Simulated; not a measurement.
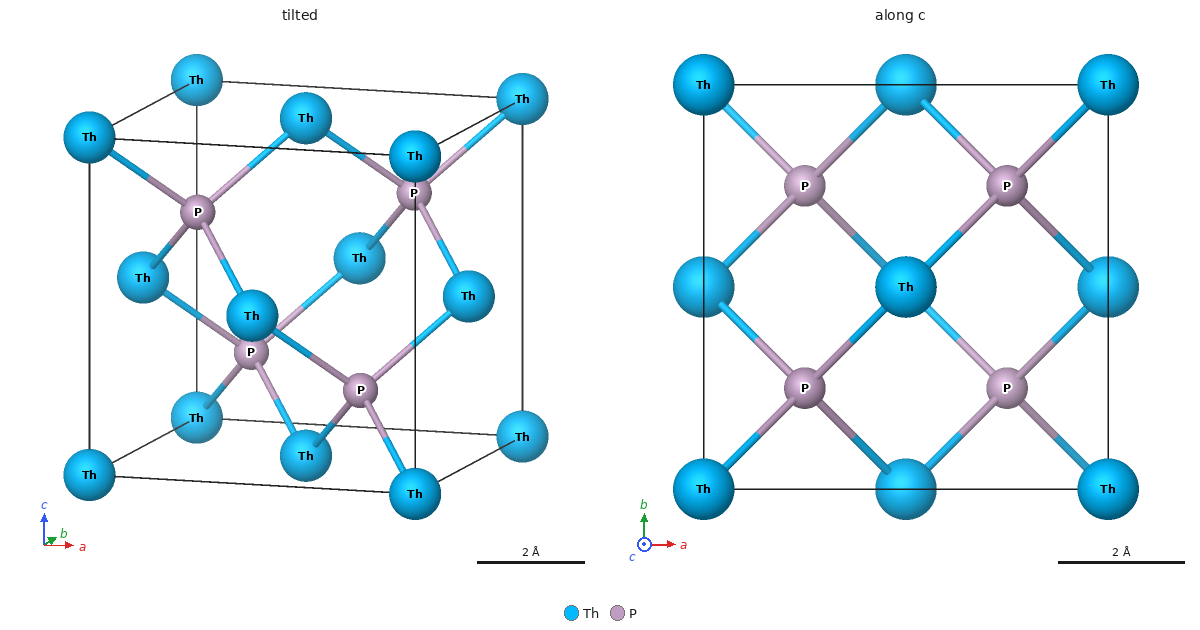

The figure gives a ball-and-stick picture of the atoms, viewed slightly off an axis and along the c axis. The box is the conventional unit cell; atoms on or close to its faces, edges and corners are drawn wherever they repeat. Cell: a = 6.44 Å, b = 6.44 Å, c = 6.44 Å, α = 90.00°, β = 90.00°, γ = 90.00°.

The cell started as a structure type filled with these elements by a generator (whether the compound takes this form wasn't checked). Earlier steps of the study may have refined or changed the cell and positions. It went into a calculation with the program.

### What structure is drawn here?

The stoichiometry is ThP. It belongs to space group F-43m (No. 216) and has a face-centred cubic lattice. The structure type is zinc blende (sphalerite type). One cell contains 4 Th, 4 P, 8 atoms in all. Each Th atom is coordinated by four P in a tetrahedral arrangement at about 2.8 Å. The neighbours of P are four Th in a tetrahedral arrangement at about 2.8 Å. The bonds build a three-dimensional framework.

All computed values are from DFT PBE, scalar-relativistic, plane waves, PAW. Settings: plane-wave cutoff 420 eV, k-points about 0.17 Å⁻¹ apart, Gaussian smearing of 0.05 eV, no spin polarisation.

### Does it come out as a metal, or with a gap?

No gap: in this calculation bands cross the Fermi level.

### Predict the Bader charges.

Th +1.68 e; P -1.68 e.

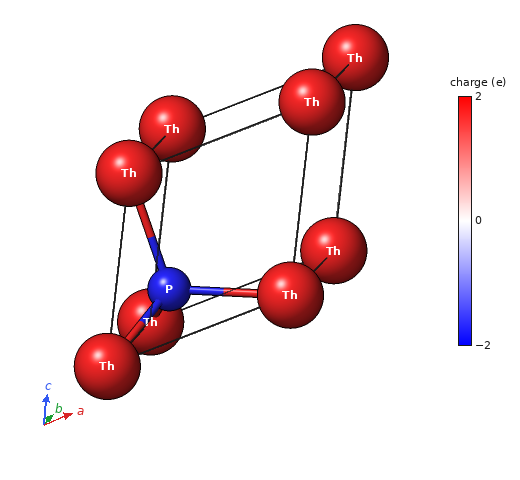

The atoms coloured by those charges. The run's cell of 2 atoms is drawn, so axes and origin can differ from the first picture.

### Does this geometry sit at a stationary point of the energy?

Yes. All forces vanish to within 0.01 eV/Å. The pressure is 0.0 GPa, close to zero.

Cost: a run of the PBE single point behind this (2 atoms in its input) took 20 s of wall time on 2 threads of Arm Neoverse V1, with a peak memory of 0.4 GiB. Command: `dft run input.yaml --threads 2 --pin off --max-ram 3072MiB --backend cpu --events-out ev --progress --plain --runs-dir out`. The host was shared, and the program was a development build.
